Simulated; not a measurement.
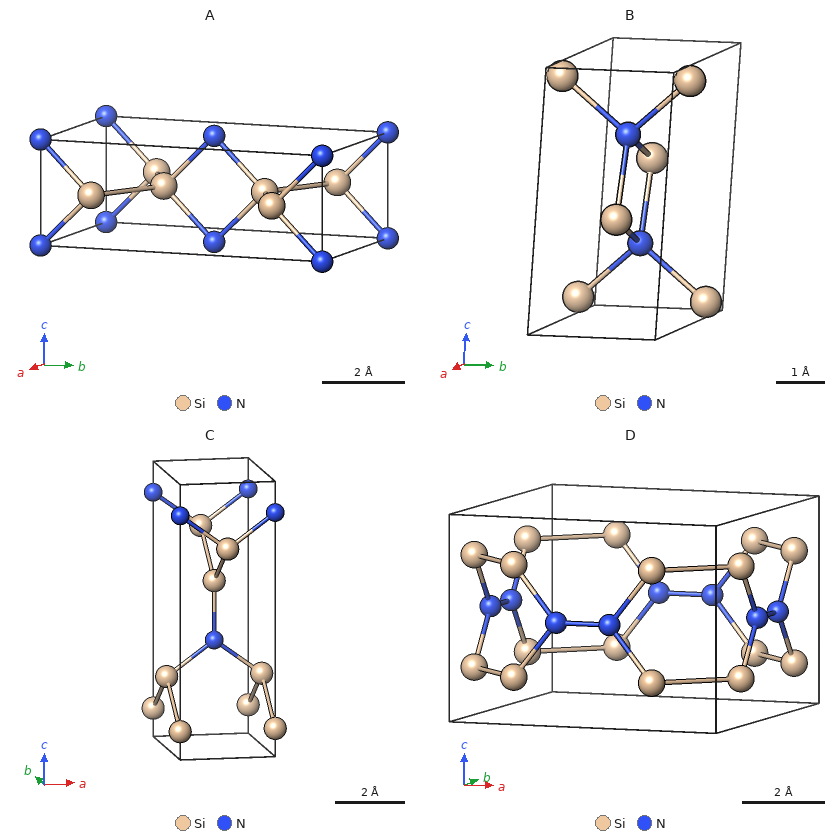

Four structures of Si$_{2}$N, each relaxed to rest (conventional cells in solid outline, small ones repeated, each panel with its own scale). Method: DFT PBE, scalar-relativistic, plane waves, PAW, without spin polarisation.

Question: Name the structure in each panel.

Answer: A: 6 atoms a cell on a base-centred orthorhombic lattice, Cmmm; B: 6 atoms a cell on a primitive monoclinic lattice, P2/m; C: 6 atoms a cell on a body-centred orthorhombic lattice, Imm2; D: 12 atoms a cell on a primitive tetragonal lattice, P4/mmm.

Question: Rank them by energy, lowest first.

Answer: C, then B (+184 meV/atom), A (+362 meV/atom) and D (+630 meV/atom), energies at zero smearing.

Question: Collect the results in a table.

Answer:
| panel | structure | E − E(lowest) (meV/atom) | volume (Å³/atom) | gap (eV) |
| --- | --- | --- | --- | --- |
| C | Imm2 | 0 | 15.4 | metal |
| B | P2/m | 184 | 12.4 | metal |
| A | Cmmm | 362 | 13.9 | metal |
| D | P4/mmm | 630 | 21.1 | metal |

Some of these may be structure types tried for this composition rather than known phases, and the most stable form need not be among them. Gaps are taken on the k-mesh, the band path or extra points of each run.

Wall times: PBE single point (6 atoms), 2.5 min; PBE cell relaxation (3 runs, 3 to 12 atoms), 1.9 to 4 min each. They ran on one thread of various Arm Neoverse and Intel Xeon processors. The times give a sense of scale, and aren't a controlled comparison. The hosts were shared, and the program was a development build.
